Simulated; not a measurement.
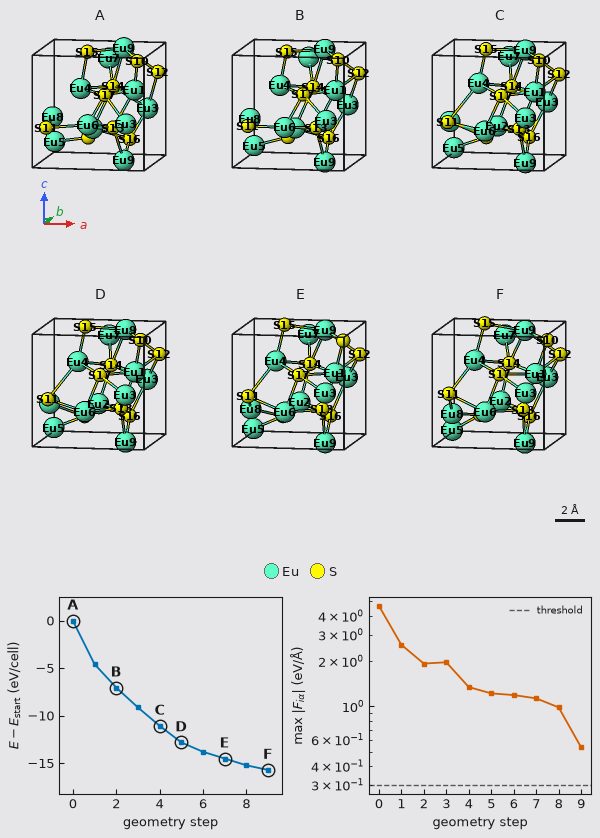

Frames of a relaxation of an amorphous cell of composition EuS (coarse preliminary run), marked on the history of the run. A ball-and-stick model of the cell of the calculation, seen slightly off an axis.

Method: DFT PBE, scalar-relativistic, plane waves, PAW. Settings: plane-wave cutoff 420 eV; k-point mesh 1 × 1 × 1; occupations gaussian; smearing width 0.1 eV; collinear spin; atoms relaxed in a fixed cell; force threshold 0.3 eV/Å; at most 10 steps.

Question: What happens along the run?

Answer: The relaxation stopped without meeting its thresholds, so the last structure isn't shown to be converged. It used up its limit of 10 steps. The energy falls by 15.705 eV per cell of the calculation in 9 geometry steps. Largest force component: 4.7 eV/Å at the start, 0.53 eV/Å at the end. An Eu atom moves most: 1.24 Å along [0 −1 −3]. By element the largest moves are Eu 1.24 Å, S 0.97 Å. The lattice vectors keep their values. Some distances before and after: Eu–S 4.440 → 2.910 Å, Eu–S 4.639 → 3.186 Å, Eu–S 4.244 → 2.878 Å, Eu–Eu 2.964 → 4.253 Å. New near contacts form, among them: Eu–S (3.77 → 2.82 Å), Eu–S (4.00 → 3.10 Å), Eu–S (4.01 → 3.00 Å), Eu–S (4.12 → 3.31 Å). Near contacts open, among them: Eu–S (2.98 → 4.00 Å), Eu–S (3.14 → 4.13 Å). Bond angles that change, for instance: Eu–S–Eu 148.7° → 92.6°, S–Eu–S 164.4° → 111.9°, Eu–S–Eu 110.2° → 162.1°. From step 0 to 2: an Eu atom moves most (0.39 Å), energy −7.040 eV per cell of the calculation. From step 2 to 4: an Eu atom moves most (0.35 Å), energy −4.019 eV per cell of the calculation. From step 4 to 5: an Eu atom moves most (0.20 Å), energy −1.746 eV per cell of the calculation. From step 5 to 7: an Eu atom moves most (0.38 Å), energy −1.697 eV per cell of the calculation. From step 7 to 9: an Eu atom moves most (0.39 Å), energy −1.203 eV per cell of the calculation.

```tsv
step	E − E(0), meV/atom	largest force component, eV/Å
0	0.00	4.6782
1	-254.27	2.5719
2	-391.13	1.9266
3	-507.19	1.9655
4	-614.41	1.3443
5	-711.40	1.2199
6	-766.35	1.1888
7	-805.70	1.1302
8	-845.30	0.9843
9	-872.51	0.5331
```

Limits of the set-up: the periodic images lie only 7.9 Å apart, so the values are limited by the cell's size; 4f states are treated without a Hubbard U.

The PBE relaxation behind this (18 atoms in its input) lasted 58 s of wall time on 8 threads of Arm Neoverse V2, with a peak memory of 0.83 GiB. The command was `dft run input.yaml --threads 8 --pin off --max-ram 14336MiB --backend cpu --events-out ev --progress --plain --runs-dir out`. The host was shared, and the program was a development build.
